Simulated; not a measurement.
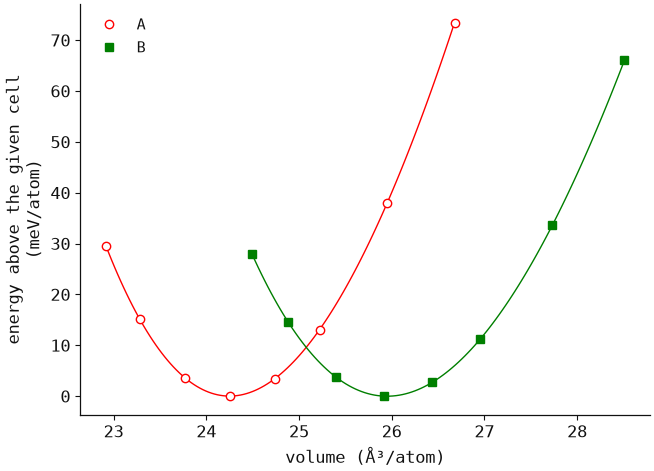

The figure compares two calculations of the energy against volume, each curve from its own zero. The first is for PaAs, space group Fm-3m (No. 225) (cell built by us, not taken from a database).

The cell holds 2 atoms.

Calculation: plane-wave density functional theory, PAW datasets, Gaussian smearing 0.05 eV: equation of state, the given cell scaled in volume with shape and atoms relaxed at each volume (as far as symmetry leaves them free); third-order Birch-Murnaghan fit. Level: PBE, collinear spin, no spin-orbit coupling.

| setting | value |
| --- | --- |
| PAW set | soft_2 |
| wave cutoff | 420 eV |
| k mesh | 10×10×10 |

In the second, the level changes from PBE without Hubbard U_eff: Pa 3 eV to PBE with Hubbard U_eff: Pa 3 eV, each curve being scaled from that level's own relaxed cell. The second calculation uses k mesh 8×8×8.

> Which of A and B is the second calculation, and what did the change do?

B. The equilibrium volume rises from 24.25 to 25.95 Å³/atom (+7.0 %) and the bulk modulus falls from 116 to 99 GPa (−15 %).

For PBE without Hubbard U_eff: Pa 3 eV, limits of the calculation: not tested for a lower state; in some of the runs the starting moments died away.

For PBE with Hubbard U_eff: Pa 3 eV, limits of the calculation: filled bands differ between k-points; not tested for a lower state; orbital order may lower the symmetry, with an arbitrary axis; state of the open shells carried from another run.

V0 and the bulk modulus come from third-order Birch–Murnaghan fits.

Run times: 16 of the runs behind this (inputs of 2 atoms) needed 15 s to 1.7 min of wall time each (median 39 s), on 2 threads of Arm Neoverse V2 (where recorded). Among them: PBE fixed-volume relaxation (7 runs), 15 to 17 s each; PBE+U single point (7 runs), 51 to 67 s each. Each time covers all that its run computed. Some hosts were shared, and the program was a development build.
